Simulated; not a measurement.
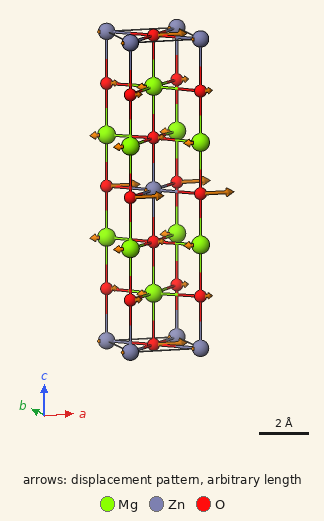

One vibrational mode of crystalline Mg$_{2}$ZnO$_{3}$ (a generated structure) at the zone centre. Displacements are drawn as orange arrows; their common scale and sign are arbitrary. Style: ball-and-stick. Shown: the conventional cell (2 times the calculation's cell), slightly off an axis. Lengths and directions refer to the drawn axes.

Method: DFT PBE, scalar-relativistic, plane waves, PAW.

The input:
```yaml
crystal:
  lattice:
    - [-1.5151314295, 1.5151314295, 6.4108544635]
    - [1.5151314295, -1.5151314295, 6.4108544635]
    - [1.5151314295, 1.5151314295, -6.4108544635]
  atoms:
    - { symbol: Mg, position: [0.6655964218, 0.6655964218, 0.0] }
    - { symbol: Mg, position: [0.3344035782, 0.3344035782, 0.0] }
    - { symbol: Zn, position: [0.0, 0.0, 0.0] }
    - { symbol: O, position: [0.1683194421, 0.1683194421, 0.0] }
    - { symbol: O, position: [0.8316805579, 0.8316805579, 0.0] }
    - { symbol: O, position: [0.5, 0.5, 0.0] }
basis:
  ecutwfc: 420
kpoints:
  mp_grid: { grid: [12, 12, 12] }
hamiltonian:
  xc: pbe
scf:
  occupations: { method: fixed }
output:
  eigenvalues: true
phonons:
  method: dfpt
  dielectric: true
  rigid_motions: translations
  eigenvectors: true
```

Command:
```bash
dft run input.yaml --threads 1 --pin off --max-ram 2560MiB --backend cpu --events-out ev --progress --plain --runs-dir out
```

Frequencies are those without the non-analytic (LO–TO) term.

**Give the symmetry, activity and frequency of this mode.**

This is the E_u mode (doubly degenerate; one member of the set is drawn) at 307 cm⁻¹, optical level 4 of 10, counted from below, infrared-active by symmetry. The O (2b) and O (4e) sublattices move against the Mg and Zn sublattices, along a; the kinetic energy is shared as O 73 %, Mg 24 %, Zn 3 %. Its infrared intensity is 50 (D/Å)²/amu for the set.

Timing: the PBE phonon run behind this took 34 min on one thread of Intel Xeon 6975P-C (Granite Rapids), with a peak memory of 2.1 GiB. The host was shared with other jobs. The program was a development build.
